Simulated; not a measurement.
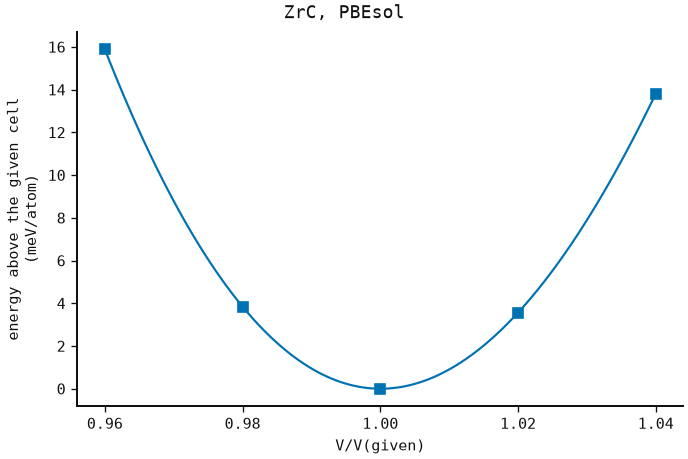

Plotted: energy above the given cell against V/V(given) for ZrC, space group P6_3/mmc (No. 194) (cell built by us, not taken from a database).

Starting cell:
```
CELL_PARAMETERS angstrom
3.35024 0.00000 0.00000
-1.67512 2.90140 0.00000
0.00000 0.00000 5.22726
ATOMIC_POSITIONS crystal
Zr 0.33333 0.66667 0.25000
Zr 0.66667 0.33333 0.75000
C 0.00000 0.00000 0.00000
C 0.00000 0.00000 0.50000
```

Calculation: plane-wave density functional theory, PAW datasets, Gaussian smearing 0.05 eV: equation of state, the given cell scaled in volume with shape and atoms relaxed at each volume (as far as symmetry leaves them free); third-order Birch-Murnaghan fit. Level: PBEsol, no spin polarisation.

PAW set soft_2; wave cutoff 420 eV; k mesh 10×10×6; symmetry use detected.

V(given) is 12.70 Å³/atom.

From this curve and the settings, what does the calculation give for the pressure at the same points?

The pressure falls from 10.4 GPa at V/V(given) 0.96 to −8.4 GPa at 1.04, and changes sign near 1.00.

```json
{"V/V(given)": "0.96", "pressure (GPa)": "10.4"}
{"V/V(given)": "0.98", "pressure (GPa)": "4.9"}
{"V/V(given)": "1.00", "pressure (GPa)": "0.0"}
{"V/V(given)": "1.02", "pressure (GPa)": "-4.4"}
{"V/V(given)": "1.04", "pressure (GPa)": "-8.4"}
```

Wall time of the runs with 4 atoms in the input, where recorded: PBEsol fixed-volume relaxation (4 runs), 2.9 to 5.7 s each; PBEsol single point, 6.5 s. They ran on 4 threads (processor not recorded). The times give a sense of scale, and aren't a controlled comparison. The program was a development build.
